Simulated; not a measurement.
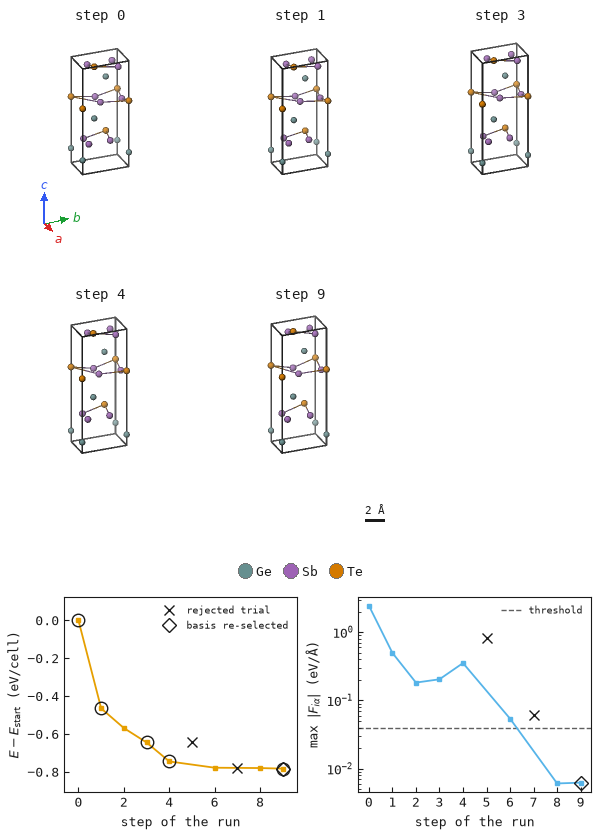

Frames of a relaxation of solid GeSb₃Te (a generated structure, set up in R3m) (coarse preliminary run), marked on the history of the run. The picture is a ball-and-stick view of the conventional cell (3 times the calculation's cell), seen slightly off an axis. Lengths and directions refer to the drawn axes.

All numbers below come from DFT PBE, scalar-relativistic, plane waves, PAW. Set-up: plane-wave cutoff 420 eV; k-point mesh 3 × 3 × 3; occupations gaussian; smearing width 0.1 eV; no spin polarisation; cell and atoms relaxed; force threshold 0.04 eV/Å; at most 70 steps.

> What happens along the run?

The Ge atom moves most relative to the cell: 0.56 Å along −c. By element the largest moves are Ge 0.56 Å, Te 0.31 Å, Sb 0.20 Å. The volume changes by +1.9 %, with a = b 6.793 → 6.503 Å (−4.3 %), c 11.969 → 13.314 Å (+11.2 %). Near-neighbour distances that change, for instance: Ge–Sb 2.541 → 2.887 Å, Sb–Te 3.428 → 3.328 Å. Among the angles between lasting bonds that change: Sb–Te–Sb 164.6° → 155.4°, Te–Sb–Te 164.6° → 155.4°, Sb–Te–Sb 64.3° → 57.0°. The space group stays R3m (No. 160). Over 6 accepted moves (9 points after the start) the energy falls by 0.782 eV per cell of the calculation. Largest force component: 2.4 eV/Å at the start, 0.0062 eV/Å at the end. Pressure: 1.53 GPa at the start and 0.00 GPa at the end. The line search rejected the trial steps at points 5, 7 of the run, counted from 0. The SCF was repeated once at an unchanged geometry on a basis and grid sized afresh for the cell, which shifted the energy by 3.0 meV per cell of the calculation at most. The run took 75 s on 1 thread of Intel(R) Xeon(R) Processor @ 2.70GHz, on a shared host, peak memory 0.44 GiB. Energy changes below include the shifts from bases selected anew. From step 0 to 1: the Ge atom moves most (0.20 Å), volume −3.5 %, energy −0.464 eV per cell of the calculation. From step 1 to 3: the Ge atom moves most (0.21 Å), volume +5.5 %, energy −0.180 eV per cell of the calculation. From step 3 to 4: Ge and Te atoms move most (0.12 Å), energy −0.100 eV per cell of the calculation. From step 4 to 9: Sb atoms move most (0.08 Å), volume +0.3 %, energy −37.9 meV per cell of the calculation.

Limits of the set-up: the k-point mesh may be coarse for a cell with partly filled bands.
